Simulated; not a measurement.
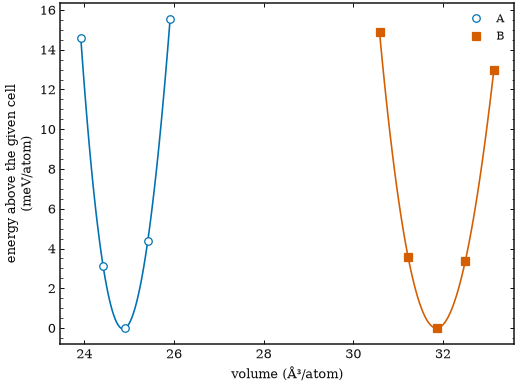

The figure compares two calculations of the energy against volume, each curve from its own zero. The first is for ThSb, space group Fm-3m (No. 225) (cell built by us, not taken from a database).

The cell holds 2 atoms.

Calculation: plane-wave density functional theory, PAW datasets, Gaussian smearing 0.05 eV: equation of state, the given cell scaled in volume with shape and atoms relaxed at each volume (as far as symmetry leaves them free); third-order Birch-Murnaghan fit. Level: HSE06, no spin polarisation.

- PAW set: soft_2
- wave cutoff: 420 eV
- k mesh: 6×6×6
- symmetry use: detected

In the second, Sb is replaced by P on all its sites, which gives ThP in the same structure.

Which of A and B is the second calculation, and what did the change do?

A. The equilibrium volume falls from 31.86 to 24.87 Å³/atom (−22 %) and the bulk modulus rises from 87.2 to 121.8 GPa (+40 %).

For both, limits of the calculation: filled bands differ between k-points; stress loosely converged; the mesh of this hybrid run is coarse for a metal.

V0 and the bulk modulus come from third-order Birch–Murnaghan fits.

Cost: 10 of the runs behind this (HSE06 single point; inputs of 2 atoms) took 14 s to 4.5 min of wall time each (median 44 s), on 4 threads of Arm Neoverse V2 or Intel Xeon Platinum 8259CL (Skylake/Cascade Lake). The hosts were shared, so the times are rough. The program was a development build.
